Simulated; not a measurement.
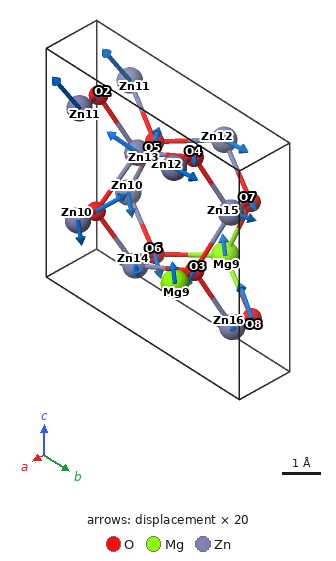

This is a relaxation of a crystal of MgZn7O8 (a generated structure, set up in P1) (coarse preliminary run). The starting structure is drawn; blue arrows show the displacements (the part carried along by the change of the cell is left out), magnified 20 times.

The picture is a ball-and-stick view of the cell of the calculation, seen slightly off an axis.

Case: elements placed on the wurtzite lattice at random.

Method: DFT r2SCAN, scalar-relativistic, plane waves, PAW. Settings: plane-wave cutoff 500 eV; k-point mesh 2 × 2 × 2; occupations gaussian; smearing width 0.1 eV; mesh shifted by (0.5, 0.5, 0.5); no spin polarisation; cell and atoms relaxed; force threshold 0.04 eV/Å; at most 50 steps.

What did the optimiser do to the structure, and how much energy did it gain?

Answer. The atom that moves furthest relative to the cell is a Zn atom (0.075 Å along [2 −1 1]). Largest moves by element: Zn 0.075 Å, O 0.058 Å, Mg 0.031 Å. Cell: a 5.036 → 5.205 Å (+3.3 %), b 6.218 → 6.465 Å (+4.0 %), c 6.218 → 6.468 Å (+4.0 %), α 120.0° → 119.8°. Volume +12.0 %. Near-neighbour distances that change, for instance: O–Zn 1.854 → 1.967 Å, O–Zn 1.874 → 1.975 Å, O–Zn 1.891 → 1.967 Å, O–Zn 1.917 → 1.984 Å. Among the angles between lasting bonds that change: O–Zn–O 107.4° → 111.8°, O–Zn–O 112.4° → 108.1°, Zn–O–Zn 106.4° → 110.3°. The space group, which depends on the tolerance, stays P1 (No. 1). The energy falls by 88.6 meV per atom in 2 accepted moves (3 points after the start). The largest force component goes from 0.88 to 0.032 eV/Å. The pressure goes from 21.76 to 0.08 GPa. At 1 point the geometry stayed and the basis and grid were re-selected for the new cell (energy shift of 1.0 meV per atom at most each time).

The r2SCAN cell relaxation behind this (16 atoms in its input) took 17 s of wall time on 4 threads of Intel Xeon 6975P-C (Granite Rapids), with a peak memory of 1 GiB. Launch command: `dft run input.yaml --threads 4 --pin off --max-ram 9216MiB --backend cpu --events-out ev --progress --plain --runs-dir out`. The host was shared with other jobs. The program was a development build.
